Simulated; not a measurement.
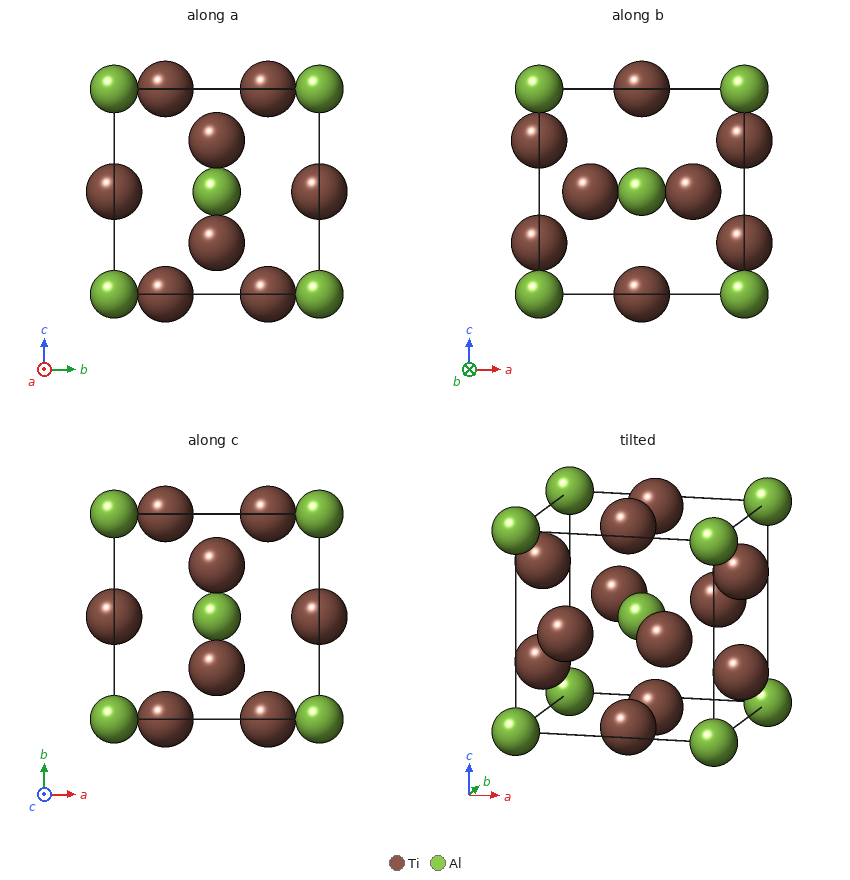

The image is a spheres-only drawing of a crystal, viewed along the a axis, along the b axis, along the c axis and slightly off an axis. The parallelepiped is the conventional unit cell.

Lattice parameters: a = 5.1194 Å, b = 5.1194 Å, c = 5.1194 Å, α = 90.000°, β = 90.000°, γ = 90.000°.

**Turn the picture into a CIF with its space group and independent sites.**

```cif
data_structure
_symmetry_space_group_name_H-M 'P m -3 n'
_symmetry_Int_Tables_number 223
_cell_length_a 5.1194
_cell_length_b 5.1194
_cell_length_c 5.1194
_cell_angle_alpha 90.000
_cell_angle_beta 90.000
_cell_angle_gamma 90.000
_cell_volume 134.17
loop_
_atom_site_label
_atom_site_type_symbol
_atom_site_symmetry_multiplicity
_atom_site_Wyckoff_symbol
_atom_site_fract_x
_atom_site_fract_y
_atom_site_fract_z
_atom_site_occupancy
Ti1 Ti 6 c 0.5000 0.2500 0.0000 1
Al1 Al 2 a 0.5000 0.5000 0.5000 1
```

The structure comes from a structure type filled with these elements by a generator (whether the compound takes this form wasn't checked). Atoms and cell were optimised with the program, DFT PBE, scalar-relativistic, plane waves, PAW.

The PBE cell relaxation behind this (8 atoms in its input) took 36 s of wall time on one thread of Arm Neoverse V2, with a peak memory of 0.47 GiB. Launch command: `dft run input.yaml --threads 1 --pin off --max-ram 2560MiB --backend cpu --events-out ev --progress --plain --runs-dir out`. The host was shared, so the time is rough. The program was a development build.
